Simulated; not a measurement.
# RbBr: band-structure calculation

The run: band-structure calculation of RbBr (P6₃/mmc, 4 atoms in the cell). Method and program: DFT, r2SCAN+rVV10, plane waves, PAW, no spin polarisation.

The structure was built on a prototype by a generator. The geometry comes from this level: r2scan-rvv10. Figures and captions count atoms from 1; the log counts them from 0 in places.

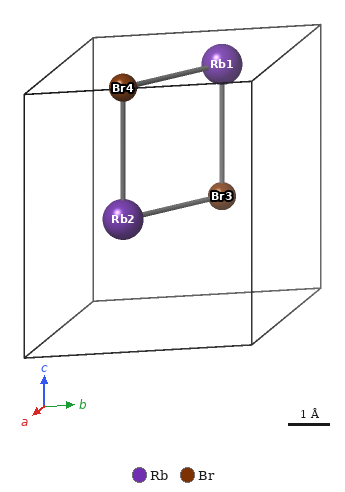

Fig. 1: The input geometry (ball-and-stick view of the cell of the calculation, seen slightly off an axis; atoms are numbered from 1 in the order of the input). Near neighbours in the crystal (not all of them lie inside the picture): Rb has 5 Br at 3.37 to 3.41 Å; Br has 5 Rb at 3.37 to 3.41 Å.

**Key numbers**

- outcome: converged
- space group (tolerance 0.01 Å): P6₃/mmc (194)
- electrons treated: 32
- free energy: −12143.4733 eV
- Fermi energy: 1.763 eV
- gap on the k-point mesh: 4.51 eV
- pressure: 0.00 GPa
- largest force (length of the vector): under 0.001 eV/Å
- hardware: 2 threads of AMD EPYC (Zen 3), 32 GiB of memory available, shared host
- wall time: 11 s (CPU time 21 s)
- peak memory: 1.1 GiB

**Remarks**

The program warns: the structure was made exactly symmetric.

**Input file**
```yaml
crystal:
  lattice:
    - [5.8306213484, 0.0, 0.0]
    - [-2.9153106742, 5.0494662075, 0.0]
    - [0.0, 0.0, 6.811855923]
  atoms:
    - { symbol: Rb, position: [0.3333333333, 0.6666666667, -0.0624993082] }
    - { symbol: Rb, position: [0.6666666667, 0.3333333333, 0.4375006918] }
    - { symbol: Br, position: [0.3333333333, 0.6666666667, 0.4374993082] }
    - { symbol: Br, position: [0.6666666667, 0.3333333333, 0.9374993082] }
kpoints:
  mp_grid: { grid: [6, 6, 4] }
  band_path:
    path:
      - [0.0, 0.0, 0.0]
      - [0.5, 0.0, 0.0]
      - [0.3333333333, 0.3333333333, 0.0]
      - [0.0, 0.0, 0.5]
      - [0.5, 0.0, 0.5]
      - [0.3333333333, 0.3333333333, 0.5]
    npoints: 1
hamiltonian:
  xc: r2scan
  dispersion: rvv10
scf:
  occupations: { method: fermi_dirac, width: 0.03 }
  n_extra_bands: 5
output:
  forces: true
  stress: true
  eigenvalues: true
```

Launch command:
```bash
dft run input.yaml --threads 2 --pin off --max-ram 2211MiB --backend cpu --events-out ev --progress --plain --runs-dir out
```

**What the program printed**
```
Warning: the atoms were moved onto the symmetric positions of the space group found under crystal.symmetry.tolerance 1.0e-5 (fractional; no operation is sought that the atoms, as they stand in a round, miss by more than twice it, and no atom is moved by as much as it), and the run uses the moved positions. Before a round's move an operation carried an atom to 9.42e-6 Å from where it should land, the largest such distance. Atom 0 (counting from 0) moved farthest, by 4.71e-6 Å; the longest move in fractions of the cell, of whichever atom, is 0.06 of the tolerance, in 1 round. To run the atoms as typed, lower crystal.symmetry.tolerance until the operations that they miss are no longer found, or set crystal.symmetry.detect: false (a key that needs symmetry detection or time reversal refuses this as the deck is read). The positions used, in the order of the run's atom list: position: [0.3333333333333333, 0.6666666666666666, -0.06249999999999995]; position: [0.6666666666666666, 0.3333333333333333, 0.4375]; position: [0.3333333333333333, 0.6666666666666666, 0.4375]; position: [0.6666666666666666, 0.3333333333333333, 0.9375]; The lattice was moved too: crystal.lattice keeps the space group found at crystal.symmetry.tolerance 1.0e-5 only nearly: the operation that it misses by the most changes a squared length by the fraction 2.14e-11. The run uses the lattice that is a stretch of the typed one, with no rotation, onto the one that keeps every operation to a double's rounding (on a very oblique basis the stretch itself rounds by more); the deck's lattice vector that moved farthest moved by 3.60e-11 Å. To run the lattice as typed, set crystal.symmetry.detect: false, as for the atoms. crystal.lattice made exact, in Å and degrees: [[5.830621348364044, 0.0, 0.0], [-2.915310674182022, 5.04946620753114, 0.0], [0.0, 0.0, 6.811855923]]. Pasted over the deck's crystal.lattice, beside positions in fractional coordinates, it runs the same cell (given as lengths and angles, that cell in the form's own orientation, a rigid turn of the misfit's size from the one run here, for which a checkpoint.post_process_only pass over this run's state can be refused: where this run relaxes nothing, give such a pass this deck's own crystal.lattice, as typed; behind a relaxation, as crystal.lattice, the state's own cell, identity.cell in its checkpoint.json), and a matrix so pasted ends this notice, except on a very skew basis of the lattice, where the rounding of the pasted numbers themselves can read as a misfit: the cell is then moved again, and that move is told again. The lattice as run is in this notice's lattice.as_run_ang field (Run.prep()["deck_notices"] in Python, the deck_notice line of an events file, deck_notices of dft run --dry-run=json, or deck_notices in record.json in the deck's checkpoint.write directory).
scf.n_extra_bands = 5 over 16 filled bands (N_el = 32.0): the run solves 21 bands
Engine: dft, x86_64-unknown-linux-gnu
Pseudopotentials: kind: paw
Pseudopotential: Rb, paw, valence charge 9, recommended cutoff 500 eV (meta_gga), Rb.paw
Pseudopotential: Br, paw, valence charge 7, recommended cutoff 500 eV (meta_gga), Br.paw
Functional definition: r2SCAN+rVV10
  parameter k0 = 0.174
  parameter k1 = 0.065
  parameter a1 = 4.9479
  exchange = r2scan_x(k0 = k0, k1 = k1, a1 = a1)
  correlation = r2scan_c + rvv10(11.95, 0.0093)
Crystal: 4 atoms, lattice volume = 200.551 Å³
Basis set: ecut = 500 eV, 5137 PW (Γ), exchange–correlation on 192×192×240 points (64 copies of the dense FFT grid, shifted against one another)
Bands: 21, of which v1, the nominal top of the filled ones, is band 16 counted from 1 (15 counted from 0)
Symmetry: 24 space group operations
Space group: P63/mmc (ITA 194), of the structure as read, at distance tolerance 5.9e-5 Å
k-points: 21 of 144
Non-local potential: Rb, projectors of the file, l = 0: 3, l = 1: 2, l = 2: 2
Non-local potential: Br, projectors of the file, l = 0: 2, l = 1: 2, l = 2: 2
PAW form: soft (Blöchl's): semilocal exchange-correlation on the pseudo side does not see the compensation charge
rVV10 density: all electrons in the spheres
PAW frozen core: Rb, regenerated for the run's functional (the file was generated under x = pbe(κ = 0.804, μ = 0.2195149727645171), c = pbe(β = 0.06672455060314922))
PAW frozen core: Br, regenerated for the run's functional (the file was generated under x = pbe(κ = 0.804, μ = 0.2195149727645171), c = pbe(β = 0.06672455060314922))
PAW one-centre angular grid: Rb, 302 points (default); XC on 160 Gauss nodes
PAW one-centre angular grid: Br, 302 points (default); XC on 160 Gauss nodes
Initial density: superposition of atomic densities (neutral atoms: chi_scale 0, normalization atom), corrected by the library's trained network
Initial wavefunctions: pseudopotential atomic-orbital guess
Functional: x = r2scan, c = r2scan + rvv10(b = 11.95, C = 0.0093); τ floored in thin density (d = 2e-4 eV/Å³)
SCF iter   1: F=—  HF=-12143.435338 eV  |F-HF|=—  |Δ(HF+E_count)|=         —  Δρ=2.23e-3  dr2=4.29e-3  dr2_τ=5.18e-3  ethr=1.77e-3  ⟨swp⟩=10.2  Hψ=2804  notcnv=0
preconditioner: auto → Resta (q_TF=auto, 2.009 Å⁻¹)  ε∞=2.1  [insulator: Δε(μ)=4.630 eV  Ē_g=13.114 eV  σ=0.030 eV  W_gap=1.00  n_scr=22 (ndim 8)  ℏωp=13.9 eV  f_vac=0.245  D(μ)=0.00/eV (n_scr^D=0)  ε∞_Penn≈2.1]
SCF iter   2: F=—  HF=-12143.472971 eV  |F-HF|=—  |Δ(HF+E_count)|=   3.76e-2  Δρ=1.32e-3  dr2=1.36e-3  dr2_τ=1.38e-4  ethr=1.34e-5  ⟨swp⟩=3.1  Hψ=1117  notcnv=0  defer=21
SCF iter   3: F=—  HF=-12143.473311 eV  |F-HF|=—  |Δ(HF+E_count)|=   3.40e-4  Δρ=1.63e-4  dr2=5.26e-5  dr2_τ=2.94e-5  ethr=4.26e-6  ⟨swp⟩=2.0  Hψ=765  notcnv=0  defer=21
SCF iter   4: F=—  HF=-12143.473262 eV  |F-HF|=—  |Δ(HF+E_count)|=   4.90e-5  Δρ=4.38e-5  dr2=3.74e-6  dr2_τ=1.39e-6  ethr=1.64e-7  ⟨swp⟩=2.0  Hψ=840  notcnv=0  defer=21
SCF iter   5: F=—  HF=-12143.473265 eV  |F-HF|=—  |Δ(HF+E_count)|=   2.69e-6  Δρ=1.87e-5  dr2=4.36e-7  dr2_τ=2.38e-7  ethr=1.17e-8  ⟨swp⟩=2.0  Hψ=714  notcnv=0  defer=21
SCF iter   6: F=-12143.473266 eV  HF=-12143.473266 eV  |F-HF|=6.28e-8  |Δ(HF+E_count)|=   9.17e-7  Δρ=4.36e-6  dr2=1.66e-8  dr2_τ=1.06e-8  ethr=3.13e-10  ⟨swp⟩=11.4  Hψ=2746  notcnv=0
SCF 1 converged in 6 iterations: F = -12143.473266 eV  dr2 = 1.66e-8
  greatest PAW one-centre occupation: 0.973 electrons in one spin orbital (limit 2), on the Rb atom at site 1 (counted from 0), in its partial waves of l = 0
```

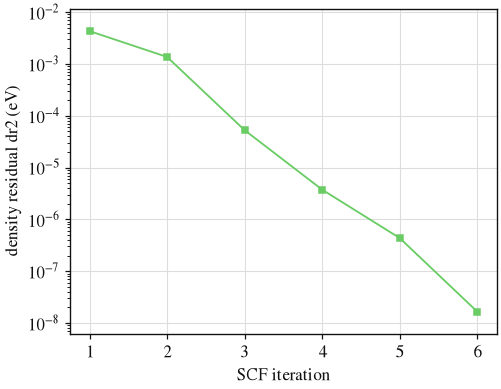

Fig. 2: Convergence of the self-consistent field: density residual dr2 against the SCF iteration. The residual falls at every step.

```
NSCF: frozen V_eff on 6 k-points
SCF converged after 6 iterations
Free energy (F): -12143.473266 eV
Harris-Foulkes:  -12143.473266 eV  (|F-HF|=6.28e-8)
Internal energy: -12143.473266 eV  (E = F + TS)
E sigma→0 (E₀):  -12143.473266 eV
Fermi energy:    1.762773 eV
--- Per-component energies (eV) ---
  E_band       = -279.025475
  E_kinetic    = 655.997635
  E_local      = -1920.784148  (includes V_loc(G=0)·N_el)
  E_nonlocal   = 483.781121
  E_hartree    = 551.511520
  E_xc         = -747.066851
  E_vxc        = -533.637126  (∫ρ·V_xc dr)
  E_paw        = -9809.805880  (= ΣΔE_a)
  E_vpaw       = -96.125963  (= ΣTr[D̂ρ^β])
  E_aug_tail   = -0.000001  (compensation charges beyond the density's cutoff)
  E_vtau       = 28.723143  (kinetic-family band-sum trace: ∫τ·v_τ [+ j·A + Jᵃ·Aᵃ] dr)
  E_ewald      = -1356.496420
  E_core_change = -0.610242  (= ΣΔE_core)
  E_smearing   = -0.000000  (= −TS)
  E_closure    = 0.000000  (closes the sum)
  Σ components = -12143.473266   (vs F -12143.473266, Δ=0.00e0)
--- Forces (eV/Å), atoms counted from 1 ---
  atom   1  Rb    -0.00000000    -0.00000000     0.00000000
  atom   2  Rb     0.00000000     0.00000000     0.00000000
  atom   3  Br     0.00000000    -0.00000000     0.00000000
  atom   4  Br     0.00000000     0.00000000     0.00000000
  max |Σ_I F_I| component: 1.39e-17 eV/Å
--- Stress (GPa, compression-positive) ---
        0.001061       0.000000       0.000000
        0.000000       0.001061       0.000000
        0.000000       0.000000       0.001752
  P = ⅓ Tr σ = 0.0013 GPa (0.013 kbar)
--- Band table (eV; the first three rows and the last of 21) ---
  k-point 0: bands = ["-25.8408", "-25.8297", "-13.0779", "-13.0312", "-9.5016", "-9.4479", "-9.4479", "-9.3879", "-9.3879", "-9.3468", "-0.9127", "-0.8984", "-0.8984", "-0.8061", "-0.8061", "-0.5150", "3.9968", "7.0504", "7.1519", "7.1519", "8.0881"]
  k-point 1: bands = ["-25.8391", "-25.8313", "-13.0874", "-13.0551", "-9.4389", "-9.4389", "-9.4275", "-9.3964", "-9.3964", "-9.3180", "-1.0285", "-0.8947", "-0.8947", "-0.8303", "-0.8303", "-0.7762", "4.3549", "6.1907", "7.5341", "7.5341", "8.3012"]
  k-point 2: bands = ["-25.8351", "-25.8351", "-13.0877", "-13.0877", "-9.4174", "-9.4174", "-9.4174", "-9.4174", "-9.3210", "-9.3210", "-1.0782", "-1.0782", "-0.8726", "-0.8726", "-0.8726", "-0.8726", "5.1536", "5.1536", "8.4691", "8.4691", "8.4691"]
  k-point 20: bands = ["-25.8341", "-25.8341", "-13.1340", "-13.1340", "-9.4416", "-9.4416", "-9.3477", "-9.3477", "-9.2877", "-9.2877", "-1.2800", "-1.2800", "-0.7947", "-0.7947", "-0.7863", "-0.7863", "5.8066", "5.8066", "7.7453", "7.7453", "8.1541"]
```

**File bands.tsv**
```
# k_distance	band_0	band_1	band_2	band_3	band_4	band_5	band_6	band_7	band_8	band_9	band_10	band_11	band_12	band_13	band_14	band_15	band_16	band_17	band_18	band_19	band_20
# fermi_ev = 1.762773
# lock_threshold_ev = 1e-6
# [0, 0, 0] at k_distance = 0.000000
# [0.5, 0, 0] at k_distance = 0.622163
# [0.3333333333, 0.3333333333, 0] at k_distance = 0.981369
# [0, 0, 0.5] at k_distance = 1.835077
# [0.5, 0, 0.5] at k_distance = 2.457241
# [0.3333333333, 0.3333333333, 0.5] at k_distance = 2.816447
# levels_relative_to = fermi_ev
# free_energy_ev = -12143.473266
# largest_residual_norms_ev = 8.760e-4 9.052e-4 2.346e-3 2.071e-3 1.366e-3 1.537e-3 1.873e-3 1.662e-3 2.004e-3 2.083e-3 1.257e-3 1.405e-3 1.389e-3 2.069e-3 2.744e-3 2.216e-3 1.245e-3 2.976e-3 2.469e-3 3.938e-3 3.414e-3
0.000000	-27.603565	-27.592485	-14.840647	-14.794013	-11.264347	-11.210723	-11.210723	-11.150662	-11.150662	-11.109556	-2.675518	-2.661127	-2.661127	-2.568912	-2.568912	-2.277734	2.234072	5.287666	5.389105	5.389105	6.325282
0.622163	-27.598972	-27.595281	-14.866910	-14.852338	-11.232759	-11.209886	-11.158476	-11.152650	-11.121639	-11.080959	-2.839236	-2.681742	-2.617027	-2.562011	-2.438518	-2.410442	3.760733	4.474321	4.659453	4.762278	6.043904
0.981369	-27.597014	-27.597014	-14.864703	-14.864703	-11.250333	-11.183825	-11.183825	-11.158979	-11.080956	-11.080956	-2.747189	-2.747189	-2.673357	-2.502576	-2.502576	-2.384606	3.594007	3.946475	5.390553	5.390553	6.050902
1.835077	-27.597877	-27.597877	-14.850451	-14.850451	-11.180145	-11.180145	-11.180145	-11.180145	-11.083725	-11.083725	-2.840993	-2.840993	-2.635401	-2.635401	-2.635401	-2.635401	3.390852	3.390852	6.706298	6.706298	6.706299
2.457241	-27.596972	-27.596972	-14.891821	-14.891821	-11.192318	-11.192318	-11.120959	-11.120959	-11.060777	-11.060777	-3.039202	-3.039202	-2.569173	-2.569173	-2.537922	-2.537922	4.153135	4.153135	5.939361	5.939361	6.159775
2.816447	-27.596859	-27.596859	-14.896808	-14.896808	-11.204349	-11.204349	-11.110493	-11.110493	-11.050504	-11.050504	-3.042803	-3.042803	-2.557510	-2.557510	-2.549028	-2.549028	4.043795	4.043795	5.982507	5.982507	6.391348
```

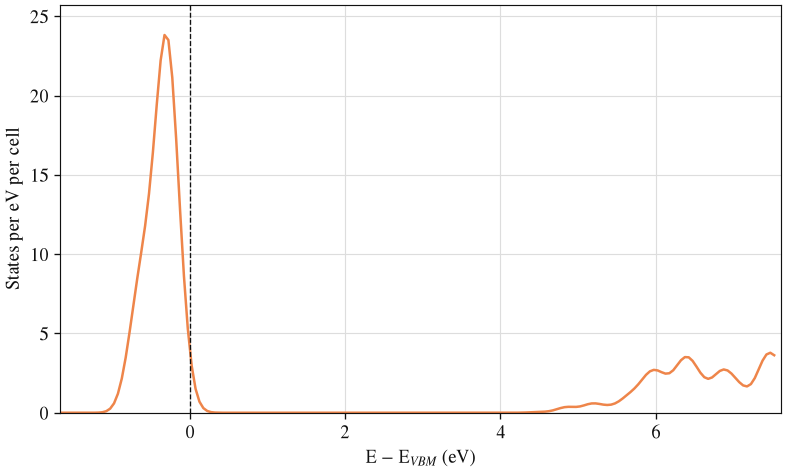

Fig. 3: Density of states (the curve is built from the levels of the k mesh with Gaussians 0.3 eV wide, which also blur the band edges), with energies from the valence-band top. There is a gap of 4.51 eV on the k-point mesh. Small ripples come from the finite k-point mesh.
